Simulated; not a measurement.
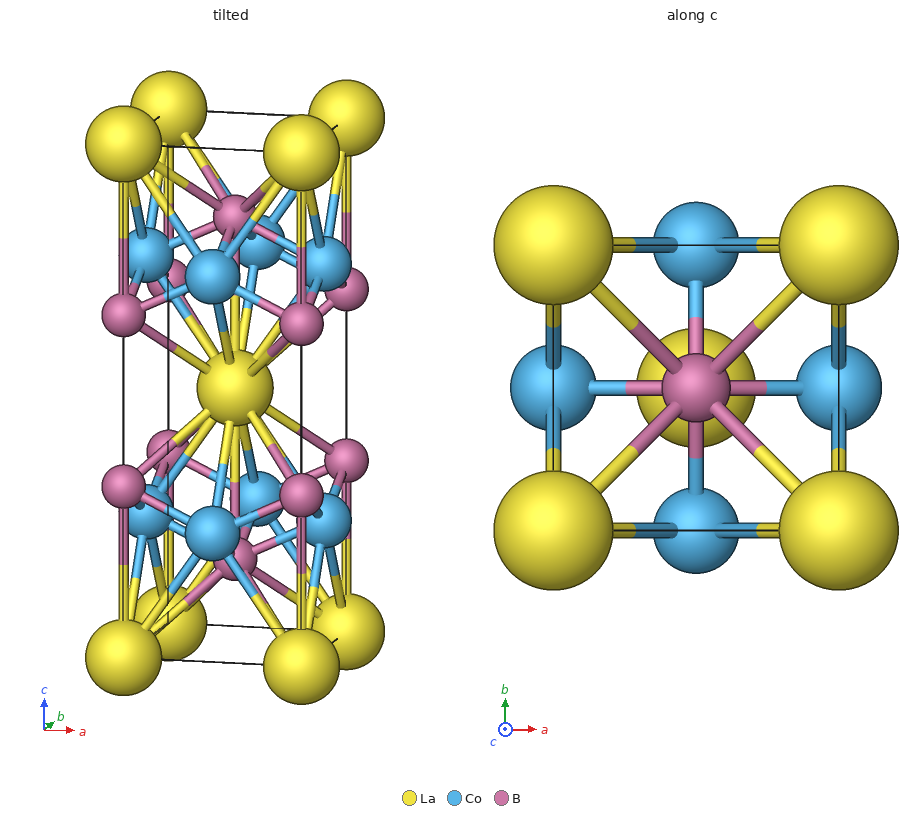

Drawn in the ball-and-stick manner and seen slightly off an axis and along the c axis. Thin lines show the conventional unit cell, with boundary atoms drawn in all their periodic places.

LaCo2B2, ThCr₂Si₂ type, space group I4/mmm (No. 139), a = 3.597 Å, b = 3.597 Å, c = 10.265 Å, α = 90.00°, β = 90.00°, γ = 90.00°. Starting structure: a structure type known for this compound. Earlier steps of the study may have refined or changed the cell and positions. It went into a calculation with the program.

This one geometry was computed with an electronic-structure code (DFT, plane waves, PAW) at four levels of theory: LDA, r2SCAN, PBEsol and PBE with spin-orbit coupling.

Question: Which level gives the highest pressure at this volume, and what does that say about its equilibrium volume?

Answer: Highest: PBE with spin-orbit coupling (0.0 GPa), which points to the largest equilibrium volume. Lowest, with the smallest volume: LDA (-9.7 GPa). Levels within 0.5 GPa of each other can't be told apart.

Question: How does the band gap change with the level of theory?

Answer: All levels give a metal.

Question: Collect the results in a table.

Answer:
| level | cutoff (eV) | k-mesh of the run's cell | gap (eV) | pressure (GPa) | absolute moment (μB/atom) |
| --- | --- | --- | --- | --- | --- |
| LDA | 420 | 10×10×10 | metal | -9.7 | 0.00 |
| r2SCAN | 500 | 10×10×10 | metal | -2.2 | 0.00 |
| PBEsol | 420 | 10×10×10 | metal | -5.4 | 0.00 |
| PBE with spin-orbit coupling | 420 | 10×10×10 | metal | 0.0 | 0.00 |

Gaps are taken on the k-mesh, the band path or extra points of each run.

Wall-clock times with 5 atoms in the input: LDA single point, 5 s; PBEsol single point, 5.8 s; r2SCAN single point, 30 s; PBE single point with spin-orbit coupling, 63 s. They ran on 4 threads of Intel Xeon Platinum 8488C (Sapphire Rapids). Launch command: `dft run input.yaml --threads 4 --pin off --max-ram 8192MiB --backend cpu --events-out ev --progress --plain --runs-dir out`. The times give a sense of scale, and aren't a controlled comparison. The hosts were shared, and the program was a development build.
